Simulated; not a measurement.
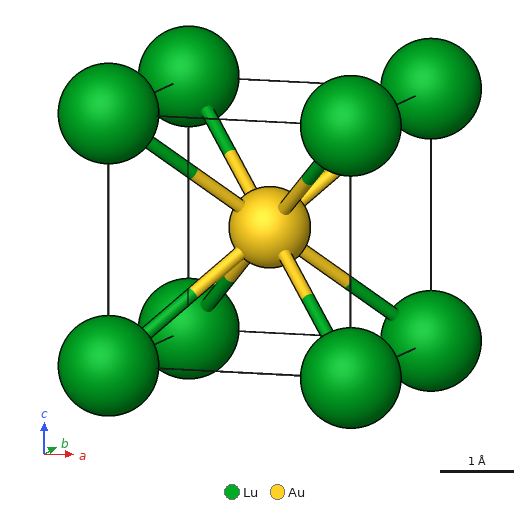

An orthographic ball-and-stick view of the structure, slightly off an axis. The frame is the conventional unit cell; atoms at its boundary are shown with their periodic copies. Cell: a = 3.54 Å, b = 3.54 Å, c = 3.54 Å, α = 90.00°, β = 90.00°, γ = 90.00°.

Origin of the cell: a structure type known for this compound. Earlier steps of the study may have refined or changed the cell and positions. It was run through an electronic-structure code as a DFT input.

### Summary of the structure:

It has the composition LuAu. It is primitive cubic, space group Pm-3m (No. 221). It belongs to the family called caesium chloride (CsCl, B2) type. Content of the cell: 1 Lu, 1 Au (Z = 1). The coordination shell of Lu holds eight Au in a cubic arrangement at about 3.1 Å. Au is linked to eight Lu in a cubic arrangement at about 3.1 Å. The bonds build a three-dimensional framework.

Electronic-structure method: unnamed code, DFT PBE, scalar-relativistic, plane waves, PAW. Parameters: a basis cut at 420 eV, a 10×10×10 k-point grid, Gaussian smearing of 0.05 eV, no spin polarisation.

### Metal or not?

No gap: in this calculation bands cross the Fermi level.

### What charge does Bader's analysis assign to each element?

Lu +1.59 e; Au -1.59 e.

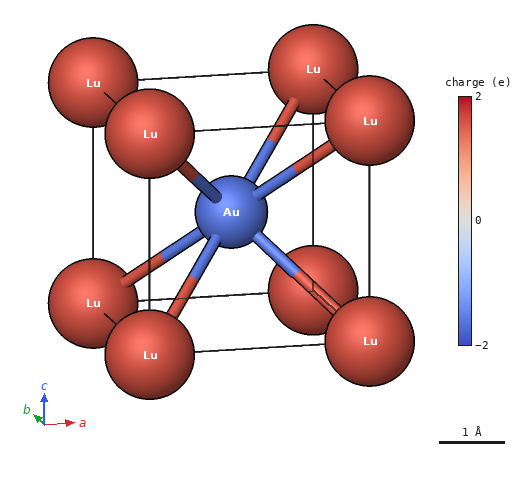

The atoms coloured by those charges. The run's cell of 2 atoms is drawn.

### Is the structure relaxed at this level of theory?

Yes. All forces vanish to within 0.01 eV/Å. The pressure is 0.0 GPa, close to zero.

The PBE single point behind this (2 atoms in its input) needed 13 s (wall time) on 2 threads of Arm Neoverse V1, with a peak memory of 0.39 GiB. The command was `dft run input.yaml --threads 2 --pin off --max-ram 2662MiB --backend cpu --events-out ev --progress --plain --runs-dir out`. The host was shared, and the program was a development build.
